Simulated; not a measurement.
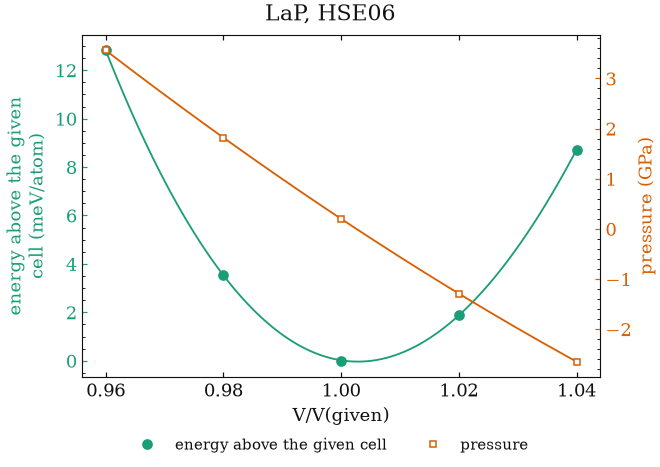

Figure. Energy above the given cell and pressure against V/V(given) for LaP, space group Fm-3m (No. 225) (cell built by us, not taken from a database).

V(given) is 27.61 Å³/atom.

A third-order Birch–Murnaghan fit gives V0 = 27.69 Å³/atom, B0 = 77.2 GPa. The energy above the given cell is 12.82 meV/atom at V/V(given) 0.96 and 8.71 meV/atom at 1.04; the lowest computed point is at V/V(given) 1.00 (0.00 meV/atom), and no other minimum shows among the points. The pressure falls from 3.560 GPa at V/V(given) 0.96 to −2.648 GPa at 1.04, and changes sign near 1.00.

How it was computed, with an electronic-structure code: plane-wave density functional theory, PAW datasets, Gaussian smearing 0.05 eV: equation of state, the given cell scaled in volume with shape and atoms relaxed at each volume (as far as symmetry leaves them free); third-order Birch-Murnaghan fit. Level: HSE06, no spin polarisation.

PAW set soft_2; wave cutoff 420 eV; k mesh 6×6×6; symmetry use detected.

Cell as given: a = 4.274 Å, b = 4.274 Å, c = 4.274 Å, α = 60.00°, β = 60.00°, γ = 60.00°; 2 atoms.

Keep in mind: stress loosely converged.

Time and hardware: 5 of the runs behind this (HSE06 single point; inputs of 2 atoms) took 17 s to 1.9 min of wall time each (median 18 s), on 4 threads of Arm Neoverse V1. Launch command: `dft run input.yaml --threads 4 --pin off --max-ram 8192MiB --backend cpu --events-out ev --progress --plain --runs-dir out`. The hosts were shared with other jobs. The program was a development build.
